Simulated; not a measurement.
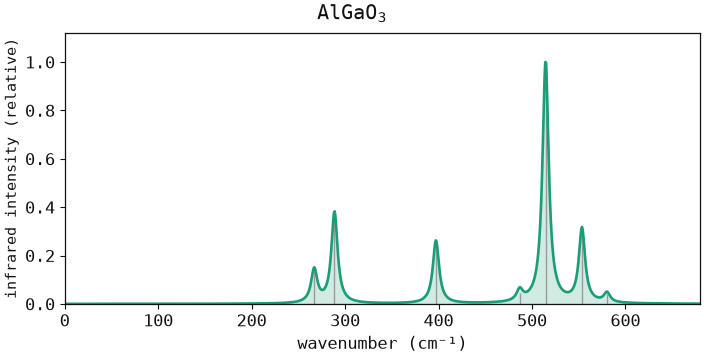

Plotted: infrared spectrum of the zone-centre phonons for AlGaO₃, space group R-3 (No. 148) (cell built by us, not taken from a database). Lines are broadened by Lorentzians of 8 cm⁻¹ full width; the spectrum is scaled to its strongest line. These are zero-field (TO) frequencies; inactive modes don't show.

Starting cell:
```yaml
crystal:
  lattice:
    - [2.44185, 1.40980, 4.41758]
    - [-2.44185, 1.40980, 4.41758]
    - [0.00000, -2.81960, 4.41758]
  atoms:
    - { symbol: Al, position: [0.84915, 0.84915, 0.84915] }
    - { symbol: Ga, position: [0.64119, 0.64119, 0.64119] }
    - { symbol: Ga, position: [0.35881, 0.35881, 0.35881] }
    - { symbol: Al, position: [0.15085, 0.15085, 0.15085] }
    - { symbol: O, position: [0.76296, 0.44318, 0.05212] }
    - { symbol: O, position: [0.94788, 0.23704, 0.55682] }
    - { symbol: O, position: [0.05212, 0.76296, 0.44318] }
    - { symbol: O, position: [0.44318, 0.05212, 0.76296] }
    - { symbol: O, position: [0.55682, 0.94788, 0.23704] }
    - { symbol: O, position: [0.23704, 0.55682, 0.94788] }
```

Computed with an electronic-structure code: perturbation theory at the zone centre of a relaxed insulator, optical modes (intensities summed over a level), dielectric tensors and Born charges, a negative frequency is imaginary, spin-unpolarised plane waves. Level: PBEsol.

```
            setting   value
periodic directions       3
         potentials     PAW
        wave cutoff  420 eV
             k mesh   6×6×6
```

Which are the strongest infrared lines?

Answer. The strongest infrared line is at 514.6 cm⁻¹, followed by 288.7 (38 % of it), 553.5 (31 % of it) and 397.2 (26 % of it).

The computed values:

```csv
frequency (cm⁻¹),degeneracy,infrared ((debye/Å)²/amu)
177.4,1,0
255.6,2,0
267.0,2,11.7
288.7,1,32
335.5,2,0
346.2,1,0
397.2,2,22.1
412.0,2,0
484.5,1,0
486.9,1,3.95
497.7,2,0
514.6,2,84.9
553.5,1,25.9
580.2,2,3.41
586.1,1,0
630.2,1,0.004
696.8,2,0
702.8,1,0
```

The PBEsol phonon run behind this took 3.5 min (wall time) on 4 threads of Arm Neoverse V1, with a peak memory of 2.1 GiB. The command was `dft run input.yaml --threads 4 --pin off --max-ram 6451MiB --backend cpu --events-out ev --progress --plain --runs-dir out`. The host was shared with other jobs. The program was a development build.
